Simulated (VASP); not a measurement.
AlN: single-point calculation (part 1 of 2)

System: AlN (P1, 2 atoms in the cell).
Method: DFT, plane waves, PAW, settings varied from a PBE run (VASP 6.6.1).

The structure was built on a prototype by a generator. Some settings of this run were made unusual or wrong on purpose.

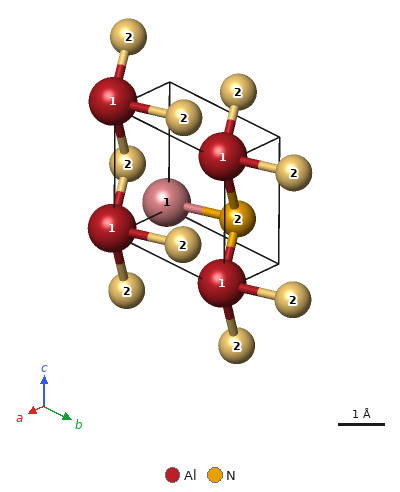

**Figure 1.** The structure (ball-and-stick view of the cell of the calculation, set on other vectors, seen slightly off an axis; neighbours outside the cell are drawn fainter; atoms are numbered from 1 in the order of the input).

INCAR
```
ENCUT = 520.000000
SIGMA = 0.020000
EDIFF = 1.00e-07
GGA = PE
PREC = Accurate
IBRION = -1
ISIF = 2
ISMEAR = -1
NBANDS = 11
NSW = 0
LASPH = .TRUE.
LCHARG = .FALSE.
LWAVE = .FALSE.
LREAL = .FALSE.
NELM = 77
ICHARG = 1
```

KPOINTS
```
KPOINTS created by Atomic Simulation Environment
0
Gamma
10 10 10
0 0 0
```

POSCAR
```
Al N
 1.0000000000000000
    -0.0038000000000000    1.9188000000000001    1.9939000000000000
     2.0270999999999999   -0.0803000000000000    2.0703999999999998
     1.9693000000000001    1.9374000000000000   -0.0224000000000000
 Al  N
   1   1
Cartesian
  3.8177372999999997  1.8247948600000001  2.1708007299999994
  2.1899386000000001  1.9262832599999999  2.2930728099999995
```

Machine: 1 CPU thread, shared host.

Launch command:
```bash
mpirun -np 1 vasp_std
```

OSZICAR
```
N       E                     dE             d eps       ncg     rms          rms(c)
DAV:   1     0.111661737155E+02    0.11166E+02   -0.40396E+03 11416   0.621E+02
DAV:   2    -0.151278047328E+02   -0.26294E+02   -0.25423E+02 13258   0.143E+02
DAV:   3    -0.158265117237E+02   -0.69871E+00   -0.69781E+00 13511   0.216E+01
DAV:   4    -0.158292193230E+02   -0.27076E-02   -0.27074E-02 12528   0.146E+00
DAV:   5    -0.158292415817E+02   -0.22259E-04   -0.22259E-04 13418   0.128E-01    0.886E+00
DAV:   6    -0.135438544787E+02    0.22854E+01   -0.92857E+00 12790   0.165E+01    0.306E+00
DAV:   7    -0.135000022183E+02    0.43852E-01   -0.30079E-01 13113   0.390E+00    0.207E+00
DAV:   8    -0.134886791147E+02    0.11323E-01   -0.30718E-02 12087   0.143E+00    0.274E-01
DAV:   9    -0.134881005668E+02    0.57855E-03   -0.42190E-03 13137   0.452E-01    0.151E-01
DAV:  10    -0.134881049071E+02   -0.43403E-05   -0.37332E-04 12522   0.145E-01    0.414E-02
DAV:  11    -0.134881134430E+02   -0.85359E-05   -0.43380E-05 12765   0.517E-02    0.326E-02
DAV:  12    -0.134881133254E+02    0.11764E-06   -0.28553E-06 12939   0.122E-02    0.322E-03
DAV:  13    -0.134881133144E+02    0.10995E-07   -0.63483E-08  7245   0.229E-03
   1 F= -.13488113E+02 E0= -.13488113E+02  d E =-.496516E-11
```

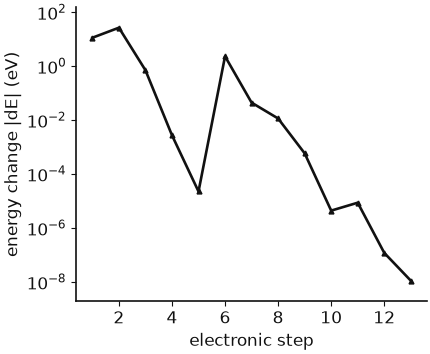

**Figure 2.** Convergence of the self-consistent field: energy change |dE| against the electronic step. It takes 13 electronic steps. The density is held fixed in the first few steps, and dE rises again when its update begins.

Parts of OUTCAR
```
k-points           NKPTS =    504   k-points in BZ     NKDIM =    504   number of bands    NBANDS=     11

   NELECT =       8.0000    total number of electrons

   dimension x,y,z NGX =    24 NGY =   24 NGZ =   24
   dimension x,y,z NGXF=    48 NGYF=   48 NGZF=   48

  energy-cutoff  :      520.00
  volume of cell :       16.07
      direct lattice vectors                 reciprocal lattice vectors
    -0.003800000  1.918800000  1.993900000    -0.249468836  0.256515467  0.254200381
     2.027100000 -0.080300000  2.070400000     0.243033231 -0.244311200  0.235572425
     1.969300000  1.937400000 -0.022400000     0.257146883  0.251976841 -0.241996090

 k-points in reciprocal lattice and weights: KPOINTS created by Atomic Simulation Env
   0.00000000  0.00000000  0.00000000       0.001
   0.10000000  0.00000000 -0.00000000       0.002
   0.20000000  0.00000000 -0.00000000       0.002
   0.30000000  0.00000000 -0.00000000       0.002
   0.40000000 -0.00000000 -0.00000000       0.002
   0.50000000  0.00000000 -0.00000000       0.001
  -0.00000000  0.10000000 -0.00000000       0.002
   0.10000000  0.10000000  0.00000000       0.002
   0.20000000  0.10000000  0.00000000       0.002
   0.30000000  0.10000000 -0.00000000       0.002
   0.40000000  0.10000000 -0.00000000       0.002
   0.50000000  0.10000000  0.00000000       0.002
  -0.40000000  0.10000000 -0.00000000       0.002
  -0.30000000  0.10000000  0.00000000       0.002
  -0.20000000  0.10000000  0.00000000       0.002
  -0.10000000  0.10000000  0.00000000       0.002
  -0.00000000  0.20000000 -0.00000000       0.002
   0.10000000  0.20000000  0.00000000       0.002
   0.20000000  0.20000000  0.00000000       0.002
   0.30000000  0.20000000 -0.00000000       0.002
   0.40000000  0.20000000  0.00000000       0.002
   0.50000000  0.20000000 -0.00000000       0.002
  -0.40000000  0.20000000  0.00000000       0.002
  -0.30000000  0.20000000  0.00000000       0.002
  -0.20000000  0.20000000  0.00000000       0.002
  -0.10000000  0.20000000  0.00000000       0.002
   0.00000000  0.30000000  0.00000000       0.002
   0.10000000  0.30000000  0.00000000       0.002
   0.20000000  0.30000000  0.00000000       0.002
   0.30000000  0.30000000 -0.00000000       0.002
   0.40000000  0.30000000  0.00000000       0.002
   0.50000000  0.30000000  0.00000000       0.002
  -0.40000000  0.30000000  0.00000000       0.002
  -0.30000000  0.30000000  0.00000000       0.002
  -0.20000000  0.30000000  0.00000000       0.002
  -0.10000000  0.30000000 -0.00000000       0.002
   0.00000000  0.40000000  0.00000000       0.002
   0.10000000  0.40000000 -0.00000000       0.002
   0.20000000  0.40000000  0.00000000       0.002
   0.30000000  0.40000000 -0.00000000       0.002
   0.40000000  0.40000000  0.00000000       0.002
   0.50000000  0.40000000  0.00000000       0.002
  -0.40000000  0.40000000  0.00000000       0.002
  -0.30000000  0.40000000  0.00000000       0.002
  -0.20000000  0.40000000  0.00000000       0.002
  -0.10000000  0.40000000 -0.00000000       0.002
   0.00000000  0.50000000  0.00000000       0.001
   0.10000000  0.50000000  0.00000000       0.002
   0.20000000  0.50000000 -0.00000000       0.002
   0.30000000  0.50000000 -0.00000000       0.002
   0.40000000  0.50000000 -0.00000000       0.002
   0.50000000  0.50000000 -0.00000000       0.001
   0.00000000 -0.00000000  0.10000000       0.002
   0.10000000  0.00000000  0.10000000       0.002
   0.20000000 -0.00000000  0.10000000       0.002
   0.30000000 -0.00000000  0.10000000       0.002
   0.40000000  0.00000000  0.10000000       0.002
   0.50000000  0.00000000  0.10000000       0.002
  -0.40000000  0.00000000  0.10000000       0.002
  -0.30000000  0.00000000  0.10000000       0.002
  -0.20000000 -0.00000000  0.10000000       0.002
  -0.10000000  0.00000000  0.10000000       0.002
   0.00000000  0.10000000  0.10000000       0.002
   0.10000000  0.10000000  0.10000000       0.002
   0.20000000  0.10000000  0.10000000       0.002
   0.30000000  0.10000000  0.10000000       0.002
   0.40000000  0.10000000  0.10000000       0.002
   0.50000000  0.10000000  0.10000000       0.002
  -0.40000000  0.10000000  0.10000000       0.002
  -0.30000000  0.10000000  0.10000000       0.002
  -0.20000000  0.10000000  0.10000000       0.002
  -0.10000000  0.10000000  0.10000000       0.002
  -0.00000000  0.20000000  0.10000000       0.002
   0.10000000  0.20000000  0.10000000       0.002
   0.20000000  0.20000000  0.10000000       0.002
   0.30000000  0.20000000  0.10000000       0.002
   0.40000000  0.20000000  0.10000000       0.002
   0.50000000  0.20000000  0.10000000       0.002
  -0.40000000  0.20000000  0.10000000       0.002
  -0.30000000  0.20000000  0.10000000       0.002
  -0.20000000  0.20000000  0.10000000       0.002
  -0.10000000  0.20000000  0.10000000       0.002
   0.00000000  0.30000000  0.10000000       0.002
   0.10000000  0.30000000  0.10000000       0.002
   0.20000000  0.30000000  0.10000000       0.002
   0.30000000  0.30000000  0.10000000       0.002
   0.40000000  0.30000000  0.10000000       0.002
   0.50000000  0.30000000  0.10000000       0.002
  -0.40000000  0.30000000  0.10000000       0.002
  -0.30000000  0.30000000  0.10000000       0.002
  -0.20000000  0.30000000  0.10000000       0.002
  -0.10000000  0.30000000  0.10000000       0.002
   0.00000000  0.40000000  0.10000000       0.002
   0.10000000  0.40000000  0.10000000       0.002
   0.20000000  0.40000000  0.10000000       0.002
   0.30000000  0.40000000  0.10000000       0.002
   0.40000000  0.40000000  0.10000000       0.002
   0.50000000  0.40000000  0.10000000       0.002
  -0.40000000  0.40000000  0.10000000       0.002
  -0.30000000  0.40000000  0.10000000       0.002
  -0.20000000  0.40000000  0.10000000       0.002
  -0.10000000  0.40000000  0.10000000       0.002
   0.00000000  0.50000000  0.10000000       0.002
   0.10000000  0.50000000  0.10000000       0.002
   0.20000000  0.50000000  0.10000000       0.002
   0.30000000  0.50000000  0.10000000       0.002
   0.40000000  0.50000000  0.10000000       0.002
   0.50000000  0.50000000  0.10000000       0.002
  -0.40000000  0.50000000  0.10000000       0.002
  -0.30000000  0.50000000  0.10000000       0.002
  -0.20000000  0.50000000  0.10000000       0.002
  -0.10000000  0.50000000  0.10000000       0.002
  -0.00000000 -0.40000000  0.10000000       0.002
   0.10000000 -0.40000000  0.10000000       0.002
   0.20000000 -0.40000000  0.10000000       0.002
   0.30000000 -0.40000000  0.10000000       0.002
   0.40000000 -0.40000000  0.10000000       0.002
   0.50000000 -0.40000000  0.10000000       0.002
  -0.40000000 -0.40000000  0.10000000       0.002
  -0.30000000 -0.40000000  0.10000000       0.002
  -0.20000000 -0.40000000  0.10000000       0.002
  -0.10000000 -0.40000000  0.10000000       0.002
   0.00000000 -0.30000000  0.10000000       0.002
   0.10000000 -0.30000000  0.10000000       0.002
   0.20000000 -0.30000000  0.10000000       0.002
   0.30000000 -0.30000000  0.10000000       0.002
   0.40000000 -0.30000000  0.10000000       0.002
   0.50000000 -0.30000000  0.10000000       0.002
  -0.40000000 -0.30000000  0.10000000       0.002
  -0.30000000 -0.30000000  0.10000000       0.002
  -0.20000000 -0.30000000  0.10000000       0.002
  -0.10000000 -0.30000000  0.10000000       0.002
  -0.00000000 -0.20000000  0.10000000       0.002
   0.10000000 -0.20000000  0.10000000       0.002
   0.20000000 -0.20000000  0.10000000       0.002
   0.30000000 -0.20000000  0.10000000       0.002
   0.40000000 -0.20000000  0.10000000       0.002
   0.50000000 -0.20000000  0.10000000       0.002
  -0.40000000 -0.20000000  0.10000000       0.002
  -0.30000000 -0.20000000  0.10000000       0.002
  -0.20000000 -0.20000000  0.10000000       0.002
  -0.10000000 -0.20000000  0.10000000       0.002
   0.00000000 -0.10000000  0.10000000       0.002
   0.10000000 -0.10000000  0.10000000       0.002
   0.20000000 -0.10000000  0.10000000       0.002
   0.30000000 -0.10000000  0.10000000       0.002
   0.40000000 -0.10000000  0.10000000       0.002
   0.50000000 -0.10000000  0.10000000       0.002
  -0.40000000 -0.10000000  0.10000000       0.002
  -0.30000000 -0.10000000  0.10000000       0.002
  -0.20000000 -0.10000000  0.10000000       0.002
  -0.10000000 -0.10000000  0.10000000       0.002
   0.00000000 -0.00000000  0.20000000       0.002
   0.10000000 -0.00000000  0.20000000       0.002
   0.20000000  0.00000000  0.20000000       0.002
   0.30000000  0.00000000  0.20000000       0.002
   0.40000000 -0.00000000  0.20000000       0.002
   0.50000000 -0.00000000  0.20000000       0.002
  -0.40000000  0.00000000  0.20000000       0.002
  -0.30000000  0.00000000  0.20000000       0.002
  -0.20000000  0.00000000  0.20000000       0.002
  -0.10000000 -0.00000000  0.20000000       0.002
   0.00000000  0.10000000  0.20000000       0.002
   0.10000000  0.10000000  0.20000000       0.002
   0.20000000  0.10000000  0.20000000       0.002
   0.30000000  0.10000000  0.20000000       0.002
   0.40000000  0.10000000  0.20000000       0.002
   0.50000000  0.10000000  0.20000000       0.002
  -0.40000000  0.10000000  0.20000000       0.002
  -0.30000000  0.10000000  0.20000000       0.002
  -0.20000000  0.10000000  0.20000000       0.002
  -0.10000000  0.10000000  0.20000000       0.002
   0.00000000  0.20000000  0.20000000       0.002
   0.10000000  0.20000000  0.20000000       0.002
   0.20000000  0.20000000  0.20000000       0.002
   0.30000000  0.20000000  0.20000000       0.002
   0.40000000  0.20000000  0.20000000       0.002
   0.50000000  0.20000000  0.20000000       0.002
  -0.40000000  0.20000000  0.20000000       0.002
  -0.30000000  0.20000000  0.20000000       0.002
  -0.20000000  0.20000000  0.20000000       0.002
  -0.10000000  0.20000000  0.20000000       0.002
   0.00000000  0.30000000  0.20000000       0.002
   0.10000000  0.30000000  0.20000000       0.002
   0.20000000  0.30000000  0.20000000       0.002
   0.30000000  0.30000000  0.20000000       0.002
   0.40000000  0.30000000  0.20000000       0.002
   0.50000000  0.30000000  0.20000000       0.002
  -0.40000000  0.30000000  0.20000000       0.002
  -0.30000000  0.30000000  0.20000000       0.002
  -0.20000000  0.30000000  0.20000000       0.002
  -0.10000000  0.30000000  0.20000000       0.002
   0.00000000  0.40000000  0.20000000       0.002
   0.10000000  0.40000000  0.20000000       0.002
   0.20000000  0.40000000  0.20000000       0.002
   0.30000000  0.40000000  0.20000000       0.002
   0.40000000  0.40000000  0.20000000       0.002
   0.50000000  0.40000000  0.20000000       0.002
  -0.40000000  0.40000000  0.20000000       0.002
  -0.30000000  0.40000000  0.20000000       0.002
  -0.20000000  0.40000000  0.20000000       0.002
  -0.10000000  0.40000000  0.20000000       0.002
   0.00000000  0.50000000  0.20000000       0.002
   0.10000000  0.50000000  0.20000000       0.002
   0.20000000  0.50000000  0.20000000       0.002
   0.30000000  0.50000000  0.20000000       0.002
   0.40000000  0.50000000  0.20000000       0.002
   0.50000000  0.50000000  0.20000000       0.002
  -0.40000000  0.50000000  0.20000000       0.002
  -0.30000000  0.50000000  0.20000000       0.002
  -0.20000000  0.50000000  0.20000000       0.002
  -0.10000000  0.50000000  0.20000000       0.002
  -0.00000000 -0.40000000  0.20000000       0.002
   0.10000000 -0.40000000  0.20000000       0.002
   0.20000000 -0.40000000  0.20000000       0.002
   0.30000000 -0.40000000  0.20000000       0.002
   0.40000000 -0.40000000  0.20000000       0.002
   0.50000000 -0.40000000  0.20000000       0.002
  -0.40000000 -0.40000000  0.20000000       0.002
  -0.30000000 -0.40000000  0.20000000       0.002
  -0.20000000 -0.40000000  0.20000000       0.002
  -0.10000000 -0.40000000  0.20000000       0.002
  -0.00000000 -0.30000000  0.20000000       0.002
   0.10000000 -0.30000000  0.20000000       0.002
   0.20000000 -0.30000000  0.20000000       0.002
   0.30000000 -0.30000000  0.20000000       0.002
   0.40000000 -0.30000000  0.20000000       0.002
   0.50000000 -0.30000000  0.20000000       0.002
  -0.40000000 -0.30000000  0.20000000       0.002
  -0.30000000 -0.30000000  0.20000000       0.002
  -0.20000000 -0.30000000  0.20000000       0.002
  -0.10000000 -0.30000000  0.20000000       0.002
   0.00000000 -0.20000000  0.20000000       0.002
   0.10000000 -0.20000000  0.20000000       0.002
   0.20000000 -0.20000000  0.20000000       0.002
   0.30000000 -0.20000000  0.20000000       0.002
   0.40000000 -0.20000000  0.20000000       0.002
   0.50000000 -0.20000000  0.20000000       0.002
  -0.40000000 -0.20000000  0.20000000       0.002
  -0.30000000 -0.20000000  0.20000000       0.002
  -0.20000000 -0.20000000  0.20000000       0.002
  -0.10000000 -0.20000000  0.20000000       0.002
   0.00000000 -0.10000000  0.20000000       0.002
   0.10000000 -0.10000000  0.20000000       0.002
   0.20000000 -0.10000000  0.20000000       0.002
   0.30000000 -0.10000000  0.20000000       0.002
   0.40000000 -0.10000000  0.20000000       0.002
   0.50000000 -0.10000000  0.20000000       0.002
  -0.40000000 -0.10000000  0.20000000       0.002
  -0.30000000 -0.10000000  0.20000000       0.002
  -0.20000000 -0.10000000  0.20000000       0.002
  -0.10000000 -0.10000000  0.20000000       0.002
  -0.00000000 -0.00000000  0.30000000       0.002
   0.10000000 -0.00000000  0.30000000       0.002
   0.20000000  0.00000000  0.30000000       0.002
   0.30000000 -0.00000000  0.30000000       0.002
   0.40000000 -0.00000000  0.30000000       0.002
   0.50000000 -0.00000000  0.30000000       0.002
  -0.40000000  0.00000000  0.30000000       0.002
  -0.30000000 -0.00000000  0.30000000       0.002
  -0.20000000  0.00000000  0.30000000       0.002
  -0.10000000 -0.00000000  0.30000000       0.002
  -0.00000000  0.10000000  0.30000000       0.002
   0.10000000  0.10000000  0.30000000       0.002
   0.20000000  0.10000000  0.30000000       0.002
   0.30000000  0.10000000  0.30000000       0.002
   0.40000000  0.10000000  0.30000000       0.002
   0.50000000  0.10000000  0.30000000       0.002
  -0.40000000  0.10000000  0.30000000       0.002
  -0.30000000  0.10000000  0.30000000       0.002
  -0.20000000  0.10000000  0.30000000       0.002
  -0.10000000  0.10000000  0.30000000       0.002
  -0.00000000  0.20000000  0.30000000       0.002
   0.10000000  0.20000000  0.30000000       0.002
   0.20000000  0.20000000  0.30000000       0.002
   0.30000000  0.20000000  0.30000000       0.002
   0.40000000  0.20000000  0.30000000       0.002
   0.50000000  0.20000000  0.30000000       0.002
```

The VASP run behind this (2 atoms in its input) took 77 s of wall time on one MPI rank of Intel Xeon Platinum 8488C. The machine was shared with other jobs.
